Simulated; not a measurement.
# Geometry relaxation of AlN (part 2 of 2)

Continued. System: AlN (F-43m, 2 atoms in the cell). Method: DFT, r2SCAN, PAW with the program's default frozen-core files, scalar-relativistic, no spin polarisation; cutoff 500 eV, 15×15×15 k-mesh, Fermi–Dirac smearing of 0.08 eV. The structure was built on a prototype by a generator; it need not be a known phase. It belongs to a series of runs on one base structure; here: cell relaxed at zero pressure.

Geometry of the input (Å; fractional positions):
```
0.0000  2.1544  2.1544
2.1544  0.0000  2.1544
2.1544  2.1544  0.0000
Al 0.0000  0.0000  0.0000
N  0.2500  0.2500  0.2500
```

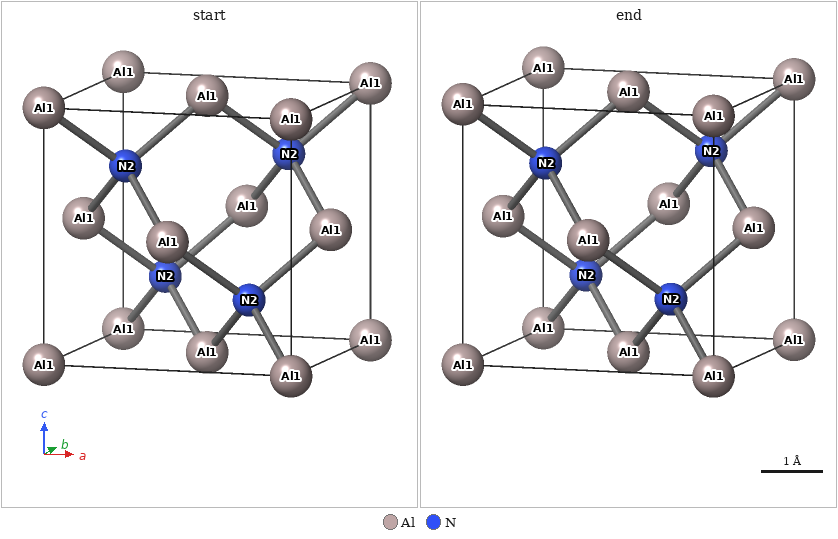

*Before (left) and after (right) the relaxation, at one scale (ball-and-stick view of the cell 4 times as large as that of the calculation, set on its symmetry axes, seen slightly off an axis).*

The atoms keep their places relative to the cell (all moves are under 0.005 Å). The drawn cell changes as follows: a = b = c 4.309 → 4.370 Å (+1.4 %); the volume changes by +4.3 %. Among the contacts that change: Al1–N2 1.866 → 1.892 Å. The space group stays F-43m (No. 216). The energy falls by 12.4 meV per atom in 3 geometry steps. All forces vanish by symmetry, so only the cell relaxes. Pressure: 9.60 GPa at the start and 0.00 GPa at the end. A last SCF at the same geometry on a re-selected plane-wave basis shifts the energy by −0.1 meV per atom. (Atoms are counted from 1 in the order of the input.)

```
basis re-selected at this cell: Δ(F+E_penalty+E_count) = -2.092e-4 eV, ΔP = -0.006 GPa vs the last step (what re-selecting the basis moved, of the pressure what is left beyond the Pulay correction that the steps carried, after the strain that the cell walked since its last selection, with what the two solves' SCF thresholds leave and, on support functions, any second-order correction that the steps lacked; it is no measure of the basis error at this ecutwfc). This SCF's stress stands 3.80e-3 GPa from its target on what of the cell is left free (relax.cell.stress_tol is 5.00e-2 GPa) and its largest allowed force component is 1.25e-16 eV/Å (relax.f_tol is 5.00e-3 eV/Å): within both
SCF converged after 5 iterations
Free energy (F): -928.437203 eV
Harris-Foulkes:  -928.437203 eV  (|F-HF|=8.41e-12)
Internal energy: -928.437203 eV  (E = F + TS)
E sigma→0 (E₀):  -928.437203 eV
Fermi energy:    8.790767 eV
--- Per-component energies (eV) ---
  E_band       = 11.406214
  E_kinetic    = 160.459272
  E_local      = -223.558425  (includes V_loc(G=0)·N_el)
  E_nonlocal   = 54.311411
  E_hartree    = 78.216274
  E_xc         = -98.826200
  E_vxc        = -119.110509  (∫ρ·V_xc dr)
  E_paw        = -602.466801  (= ΣΔE_a)
  E_vpaw       = -23.520715  (= ΣTr[D̂ρ^β])
  E_aug_tail   = 0.000016  (compensation charges beyond the density's cutoff)
  E_vtau       = 6.392607  (kinetic-family band-sum trace: ∫τ·v_τ [+ j·A + Jᵃ·Aᵃ] dr)
  E_ewald      = -296.483077
  E_core_change = -0.089673  (= ΣΔE_core)
  E_smearing   = -0.000000  (= −TS)
  E_closure    = 0.000000  (closes the sum)
  Σ components = -928.437203   (vs F -928.437203, Δ=0.00e0)
--- Forces (eV/Å), atoms counted from 1 ---
  atom   1  Al     0.00000000    -0.00000000    -0.00000000
  atom   2  N      0.00000000     0.00000000     0.00000000
  max |Σ_I F_I| component: 1.20e-16 eV/Å
--- Stress (GPa, compression-positive) ---
        0.003798       0.000000      -0.000000
        0.000000       0.003798       0.000000
        0.000000       0.000000       0.003798
  P = ⅓ Tr σ = 0.0038 GPa (0.038 kbar)
--- Band table (eV; the first three rows and the last of 120) ---
  k-point 0: bands = ["-9.0459", "6.6910", "6.6910", "6.6910", "11.5330", "20.2124", "20.2124", "20.2124"]
  k-point 1: bands = ["-8.9805", "6.3051", "6.6672", "6.6672", "11.8575", "20.0326", "20.2853", "20.2853"]
  k-point 2: bands = ["-8.7889", "5.3867", "6.6014", "6.6014", "12.5841", "19.5836", "20.3951", "20.3951"]
  k-point 119: bands = ["-6.3832", "2.8372", "3.1435", "4.2105", "13.3948", "18.7224", "19.7151", "20.1595"]
--- Relaxed structure (4 steps of the walk, 4 accepted, 1 SCFs on fresh bases) ---
  F+E_penalty+E_count = -928.43720304 eV   max|allowed force component| = 1.249e-16 eV/Å   (the final SCF, on the basis selected at the relaxed cell)
  cell:  # Å, volume = 20.8600 Å³
    - [2.8024546180925747e-34, 2.184881040489136, 2.184881040489136]
    - [2.184881040489136, 1.4187426504093659e-33, 2.184881040489136]
    - [2.184881040489136, 2.184881040489136, 5.09537203289559e-34]
  atoms:
    - { symbol: Al, position: [-3.6129973652462302e-34, 1.1174218655400751e-35, 5.251882768038334e-34] }
    - { symbol: N, position: [0.25, 0.25, 0.25] }
```

File rho_z.tsv
```
# z_ang	rho[e/angstrom^3]
# format = dft-planar-average/11
# lattice	0.000000000	2.184881040	2.184881040
# lattice	2.184881040	0.000000000	2.184881040
# lattice	2.184881040	2.184881040	0.000000000
# sites	2
# site	13	0.000000000	0.000000000	-0.000000000
# site	7	1.092440520	1.092440520	1.092440520
0.000000	3.421146e-1
0.128745	4.293058e-1
0.257491	5.269248e-1
0.386236	6.204322e-1
0.514981	6.917817e-1
0.643727	7.292466e-1
0.772472	7.317148e-1
0.901217	7.037675e-1
1.029963	6.487996e-1
1.158708	5.703785e-1
1.287453	4.785632e-1
1.416199	3.887961e-1
1.544944	3.129203e-1
1.673690	2.541250e-1
1.802435	2.103735e-1
1.931180	1.787572e-1
2.059926	1.565941e-1
2.188671	1.421559e-1
2.317416	1.353917e-1
2.446162	1.376230e-1
2.574907	1.507504e-1
2.703652	1.764790e-1
2.832398	2.161905e-1
2.961143	2.710522e-1
```

Trajectory as extended XYZ (Å, eV, eV/Å), 5 frames, from step=1 to step=5
```
2
Lattice="0.0000 2.1544 2.1544 2.1544 0.0000 2.1544 2.1544 2.1544 0.0000" Properties=species:S:1:pos:R:3:forces:R:3 step=1 energy=-928.41228 pressure_GPa=9.60
Al    0.0000    0.0000    0.0000    0.0000   0.0000   0.0000
N     1.0772    1.0772    1.0772    0.0000   0.0000   0.0000
2
Lattice="0.0000 2.1694 2.1694 2.1694 0.0000 2.1694 2.1694 2.1694 0.0000" Properties=species:S:1:pos:R:3:forces:R:3 step=2 energy=-928.43080 pressure_GPa=4.67
Al    0.0000    0.0000    0.0000    0.0000   0.0000   0.0000
N     1.0847    1.0847    1.0847    0.0000   0.0000   0.0000
2
Lattice="0.0000 2.1840 2.1840 2.1840 0.0000 2.1840 2.1840 2.1840 0.0000" Properties=species:S:1:pos:R:3:forces:R:3 step=3 energy=-928.43698 pressure_GPa=0.25
Al    0.0000    0.0000    0.0000    0.0000   0.0000   0.0000
N     1.0920    1.0920    1.0920    0.0000   0.0000   0.0000
2
Lattice="0.0000 2.1849 2.1849 2.1849 0.0000 2.1849 2.1849 2.1849 0.0000" Properties=species:S:1:pos:R:3:forces:R:3 step=4 energy=-928.43699 pressure_GPa=0.01
Al    0.0000    0.0000    0.0000    0.0000   0.0000   0.0000
N     1.0924    1.0924    1.0924    0.0000   0.0000   0.0000
2
Lattice="0.0000 2.1849 2.1849 2.1849 0.0000 2.1849 2.1849 2.1849 0.0000" Properties=species:S:1:pos:R:3:forces:R:3 step=5 energy=-928.43720 pressure_GPa=0.00
Al    0.0000    0.0000    0.0000    0.0000   0.0000   0.0000
N     1.0924    1.0924    1.0924    0.0000   0.0000   0.0000
```

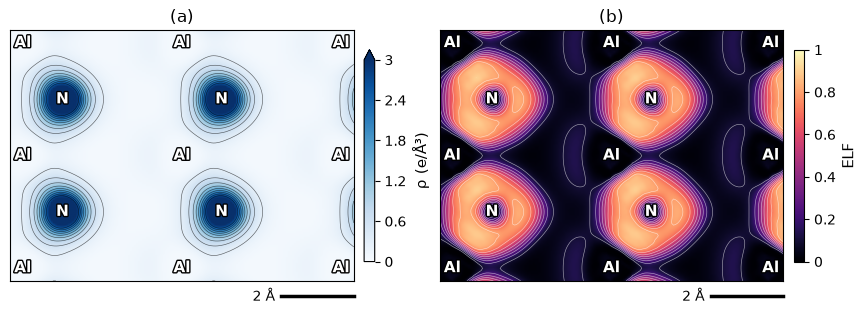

*(a) valence pseudo-density; (b) electron localisation function on the (011) plane of the conventional cell.*

The section cuts through Al and N sites. Al–N (1.89 Å): ρ at the midpoint is about 0.69 e/Å³; the ELF is about 0.85 at the midpoint. Away from the nuclei the density in this plane falls to 0.05 e/Å³ at its lowest. The plotted fields are those of the smooth pseudo-waves, so they aren't physical inside the PAW spheres.

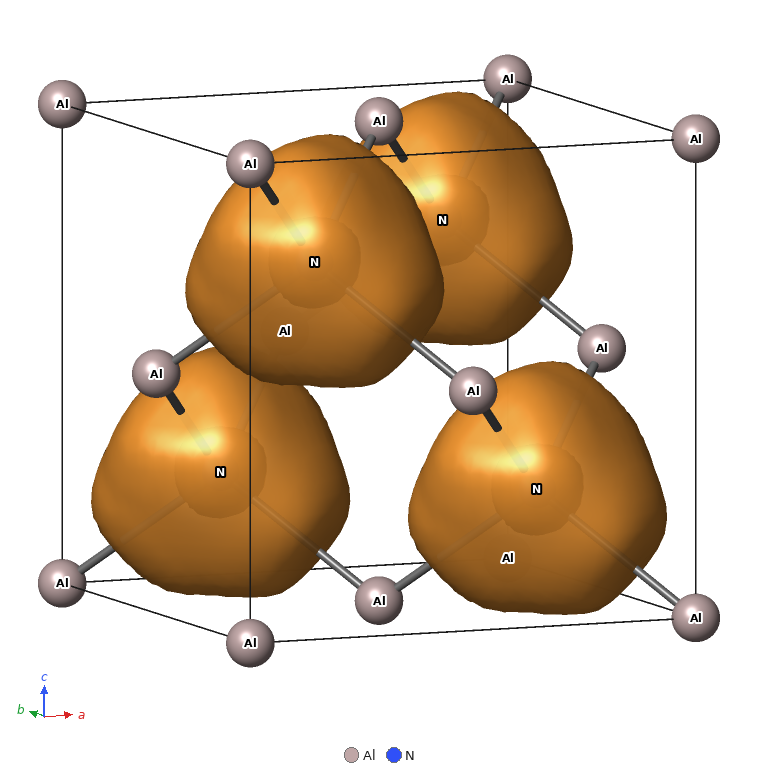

*Isosurface of the ELF at 0.65 (orange), seen slightly off an axis. Only the valence region is drawn (cores and ρ < 0.01 e/Å³ removed). Sticks mark near contacts. The outline is the cell set on symmetry axes.*

Values along some short contacts: Al–N (1.89 Å): the ELF is about 0.85 at the midpoint.

Summary

```tsv
quantity	value
outcome	converged
space group (tolerance 0.01 Å)	F-43m (216)
electrons treated	8
free energy	−928.4372 eV
Fermi energy	8.791 eV
gap on the k-point mesh	4.01 eV
pressure	0.00 GPa
final volume	20.86 Å³
largest force (length of the vector) at the end	under 0.001 eV/Å
final cell	a = 3.090 Å, b = 3.090 Å, c = 3.090 Å, α = 60.00°, β = 60.00°, γ = 60.00°
hardware	1 thread of Arm Neoverse V1, 24 GiB of memory available, shared host
wall time	22 s
peak memory	0.38 GiB
```
